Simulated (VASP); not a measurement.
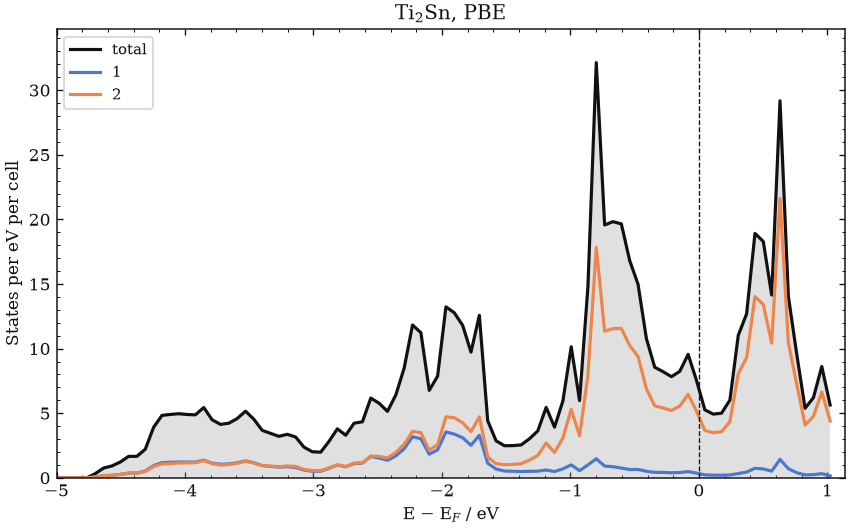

Density of states. Energies are counted from the Fermi level. The partial curves are projected inside the PAW spheres; the rest of the total lies in parts that aren't drawn and between the spheres.

System: Ti₂Sn, space group P-62m, 9 atoms in the cell; a = 7.438 Å, c = 3.618 Å (hexagonal axes).

Computed with VASP 6.6.1: PBE, VASP PAW PBE potentials, release 64 (Ti_sv, Sn_d), no spin polarisation, no spin-orbit coupling, 6×6×8 k mesh in the self-consistent step, 520 eV cutoff, Gaussian smearing of 0.1 eV.

**The numbered curves are projections. Which is which? The candidates: Sn, Ti.**

1 is Sn; 2 is Ti.

**Metal or insulator, and how many states lie at the Fermi level?**

It is a metal. The density of states is about 7 per eV and cell at the Fermi level (mean within 0.1 eV) and changes fast nearby: within 0.3 eV it runs from 4.9 to 11 per eV and cell.

The density of states was taken on a 9×9×12 mesh with the tetrahedron method. Spin-orbit coupling is left out, which matters for Sn. The cell was built by a generator and needn't be a form met in nature.

Cost: the VASP run behind this (9 atoms in its input) took 3 min (wall time) on 4 MPI ranks of Intel Xeon 6975P-C (Granite Rapids). Launch command: `mpirun -np 4 vasp_std > vasp.out`. The host was shared with other jobs, which can slow a run.
